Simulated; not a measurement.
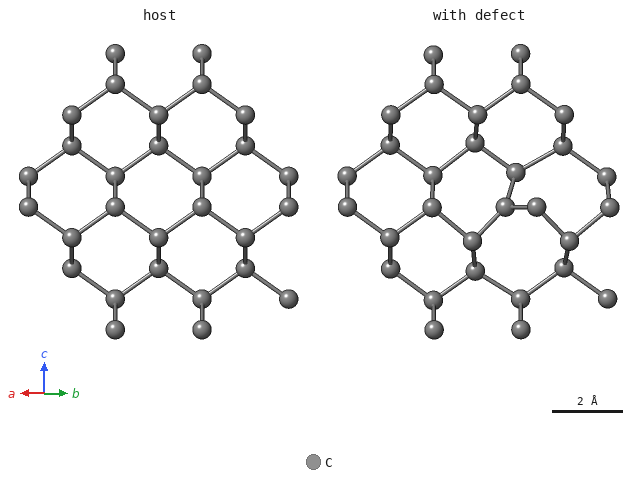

Left: perfect C. Right: the same region with one point defect, after relaxing the atoms in a supercell of 64 sites. The picture is a ball-and-stick view of the atoms within 4.6 Å of one point, in a slice 3.4 Å thick across the line of sight, seen along [110].

Theory: DFT, PBEsol, PAW, plane waves. (plane-wave cutoff 420 eV; k-point mesh 1 × 1 × 1; mesh shifted by (0.25, 0.25, 0.25); no spin polarisation) Fermi-Dirac smearing of 0.01 eV. The axes drawn are those of the host's conventional cell.

Which defect is it?

An extra carbon atom is put between the host's atoms (an interstitial).

The charge state of the cell is 0.

How does the lattice respond?

The C atom starts at a place that has, in the undisturbed host, about 6 C at 1.47 to 1.48 Å around it and ends with 3 C at 1.28 to 1.41 Å. Of the host's atoms, a carbon atom moves furthest from its site, by 0.64 Å. The C atom itself moves about 0.93 Å from where it was put, the exact value depending on how a shift of the host is counted.

Limits of the set-up: the periodic images lie only 7.1 Å apart, so the values are limited by the cell's size.

The PBEsol relaxation behind this (65 atoms in its input) needed 9.6 s on one NVIDIA GB300 GPU, with 8 threads of Arm Neoverse V2. Command: `dft run in.yaml --threads 8 --pin off --max-ram 118750MiB --runs-dir r --events-out ev --progress --plain --backend cuda --devices 0,`. The machine was shared, so the time is rough. The program was a development build.
